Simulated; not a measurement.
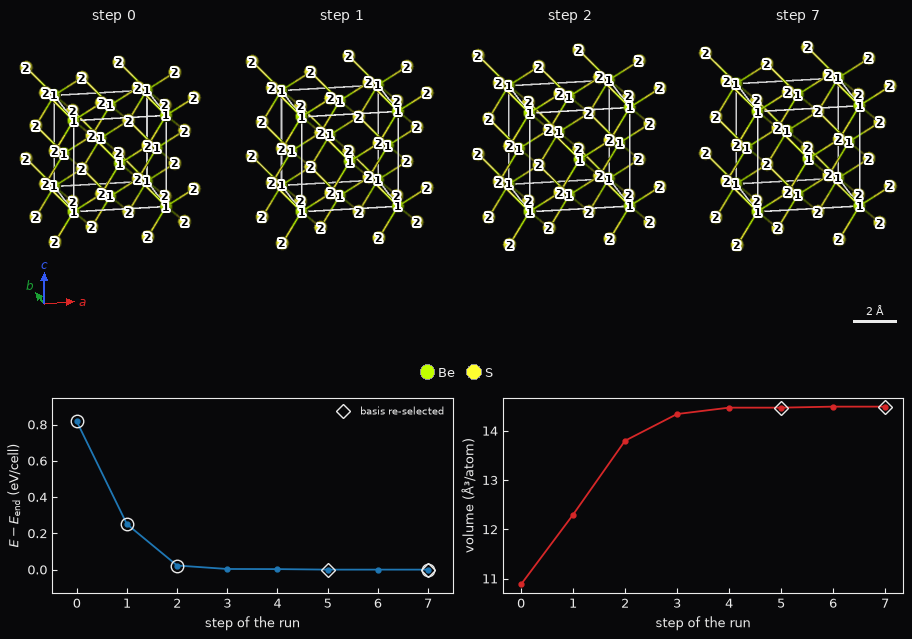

Frames of a relaxation of a crystal of BeS (built on the zincblende type), marked on the history of the run. The picture is a ball-and-stick view of the conventional cell (4 times the calculation's cell), seen slightly off an axis. Lengths and directions refer to the drawn axes.

Method: DFT, PBE, plane waves, PAW. (plane-wave cutoff 420 eV; k-point mesh 10 × 10 × 10; occupations fermi dirac; smearing width 0.02 eV; no spin polarisation; cell and atoms relaxed; force threshold 0.005 eV/Å)

Question: Describe the path.

Answer: Over 5 accepted moves (7 points after the start) the energy falls by 0.817 eV per cell of the calculation. All forces vanish by symmetry, so only the cell relaxes. The pressure goes from 45.49 to 0.00 GPa. At 2 points the geometry stayed and the basis and grid were re-selected for the new cell (energy shift of 2.8 meV per cell of the calculation at most each time). No atom moves by more than 0.005 Å relative to the cell. Cell: a = b = c 4.432 → 4.876 Å (+10.0 %). Volume +33.2 %. Some distances before and after: Be1–S2 1.919 → 2.111 Å. The space group stays F-43m (No. 216). Cost: 4.8 s on 2 threads of Arm Neoverse V1, with other jobs on the host, peak memory 0.29 GiB. From step 0 to 1: volume +13.0 %, energy −0.566 eV per cell of the calculation. From step 1 to 2: volume +12.2 %, energy −0.228 eV per cell of the calculation. From step 2 to 7: volume +5.0 %, energy −22.6 meV per cell of the calculation.

```json
{"step": "0", "E − E(0), meV/atom": "0.00", "pressure, GPa": "45.49", "volume, Å³/atom": "10.882", "note": ""}
{"step": "1", "E − E(0), meV/atom": "-283.23", "pressure, GPa": "20.76", "volume, Å³/atom": "12.297", "note": ""}
{"step": "2", "E − E(0), meV/atom": "-397.20", "pressure, GPa": "4.91", "volume, Å³/atom": "13.799", "note": ""}
{"step": "3", "E − E(0), meV/atom": "-406.75", "pressure, GPa": "0.88", "volume, Å³/atom": "14.341", "note": ""}
{"step": "4", "E − E(0), meV/atom": "-407.09", "pressure, GPa": "0.01", "volume, Å³/atom": "14.471", "note": ""}
{"step": "5", "E − E(0), meV/atom": "-408.51", "pressure, GPa": "0.14", "volume, Å³/atom": "14.471", "note": "same geometry, new basis"}
{"step": "6", "E − E(0), meV/atom": "-408.51", "pressure, GPa": "0.00", "volume, Å³/atom": "14.491", "note": ""}
{"step": "7", "E − E(0), meV/atom": "-408.51", "pressure, GPa": "0.00", "volume, Å³/atom": "14.491", "note": "same geometry, new basis"}
```
